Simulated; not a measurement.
```
Hf H
1.0
     3.30266    0.00000    0.00000
    -1.65133    2.86018    0.00000
     0.00000    0.00000    5.83791
Hf H
2 4
Cartesian
  0.0000 1.9068 2.0449
  1.6513 0.9534 4.9639
  0.0000 1.9068 5.8296
  1.6513 0.9534 2.9107
  0.0000 0.0000 1.6120
  0.0000 0.0000 4.5310
```

Space group P6₃mc; a generated structure, not necessarily the stable one.

Method: DFT PBE, scalar-relativistic, plane waves, PAW.

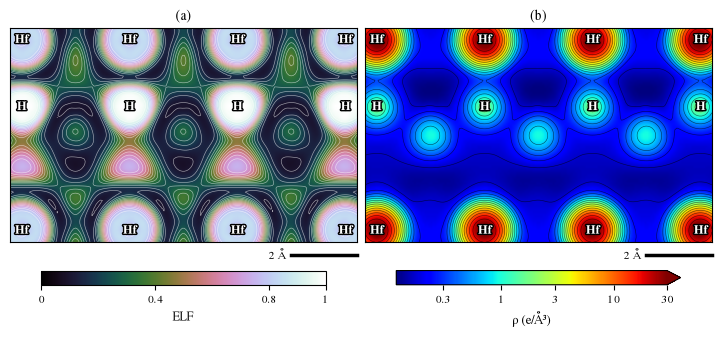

HfH₂. (a) ELF; (b) valence charge density (pseudo) on the (100) plane of the conventional cell.

The density is the valence pseudo-density of a PAW calculation; it isn't the true density close to the nuclei.

Question: Read the bonding off the picture.

Answer:
- The plane passes through Hf and H nuclei.
- Hf–H (2.05 Å): the density is about 0.63 e/Å³ at the midpoint; the ELF climbs to about 1 towards the hydrogen.
- Between the atoms the lowest density in this plane is 0.12 e/Å³.
- The ELF has a maximum of about 0.75 in the space between the atoms, 1.8 Å from five H and Hf atoms, on no atom or two-centre bond.
- The features right at Hf lie inside the PAW spheres, where the map follows smoothed inner orbitals and isn't to be read closely.

Question: Does the calculation give a band gap?

Answer: It has no gap at the Fermi level at this level of theory.

The PBE cell relaxation behind this (6 atoms in its input) needed 91 s of wall time on one thread of Intel Xeon Platinum 8259CL (Skylake/Cascade Lake), with a peak memory of 0.45 GiB. The command was `dft run input.yaml --threads 1 --pin off --max-ram 2560MiB --backend cpu --events-out ev --progress --plain --runs-dir out`. The host was shared, and the program was a development build.
